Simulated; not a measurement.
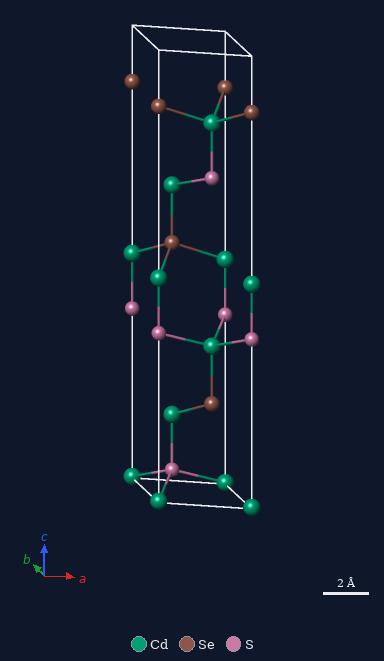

Phonons of a crystal of Cd₂SeS (a generated structure), space group R3m (No. 160), at the zone centre. A ball-and-stick model of the conventional cell (3 times the calculation's cell), seen slightly off an axis. Lengths and directions refer to the drawn axes.

These are results of DFT PBE, scalar-relativistic, plane waves, PAW, not measurements.

The input:
```yaml
crystal:
  lattice:
    - [2.1419718757, 1.236668039, 7.0050436969]
    - [-2.1419718757, 1.236668039, 7.0050436969]
    - [0.0, -2.4733360781, 7.0050436969]
  atoms:
    - { symbol: Cd, position: [0.9966324122, 0.9966324122, 0.9966324122] }
    - { symbol: Cd, position: [0.5035509698, 0.5035509698, 0.5035509698] }
    - { symbol: Se, position: [0.1241993226, 0.1241993226, 0.1241993226] }
    - { symbol: S, position: [0.6256172953, 0.6256172953, 0.6256172953] }
basis:
  ecutwfc: 420
kpoints:
  mp_grid: { grid: [6, 6, 6] }
hamiltonian:
  xc: pbe
scf:
  occupations: { method: fixed }
output:
  eigenvalues: true
phonons:
  method: dfpt
  dielectric: true
  rigid_motions: translations
  eigenvectors: true
  qmesh: [2, 2, 2]
  temperatures: { t_max: 1000, t_step: 100 }
  qpath:
    path:
      - [[0.0, 0.0, 0.0], [-0.5, -0.5, -0.5], [-0.5, -0.18744417, -0.81255583]]
      - [[-0.18744417, 0.18744417, -0.5], [0.0, 0.0, -0.5], [0.0, 0.0, 0.0], [0.0, 0.34372208, -0.34372208]]
      - [[-0.34372208, 0.0, -0.65627792], [-0.5, 0.0, -0.5], [0.0, 0.0, 0.0]]
    npoints: 8
```

Launched with:
```bash
dft run input.yaml --threads 1 --pin off --max-ram 2560MiB --backend cpu --events-out ev --progress --plain --runs-dir out
```

Frequencies are those without the non-analytic (LO–TO) term.

> List the optical modes.

The calculation's cell holds 4 atoms, so there are 9 optical modes, in 6 levels. The optical modes span 3E + 3A₁. No level is unstable.

| level | symmetry | frequency (cm⁻¹) | activity |
| --- | --- | --- | --- |
| 1 | E | 38 | infrared- and Raman-active |
| 2 | A₁ | 125 | infrared- and Raman-active |
| 3 | A₁ | 164 | infrared- and Raman-active |
| 4 | E | 164 | infrared- and Raman-active |
| 5 | E | 212 | infrared- and Raman-active |
| 6 | A₁ | 247 | infrared- and Raman-active |

The modes drawn as arrows (one member of each degenerate set):

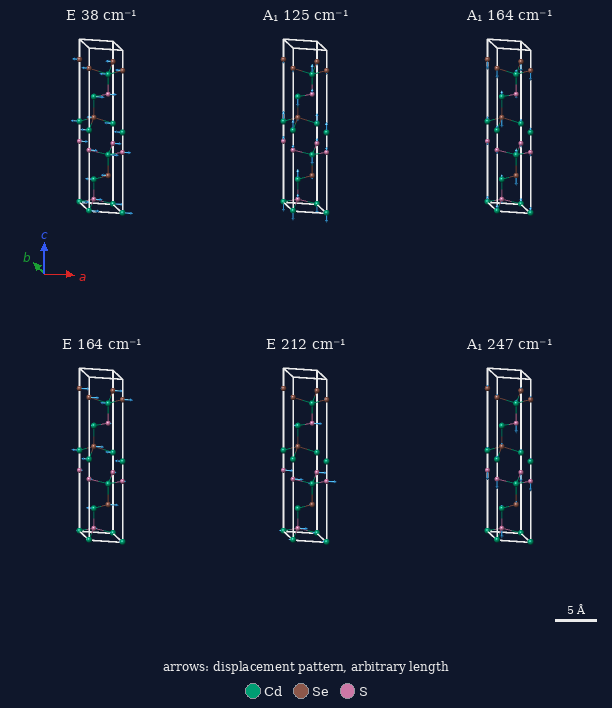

The PBE phonon run behind this took 18 min of wall time on one thread of Intel Xeon 6975P-C (Granite Rapids), with a peak memory of 1.5 GiB. The host was shared, and the program was a development build.
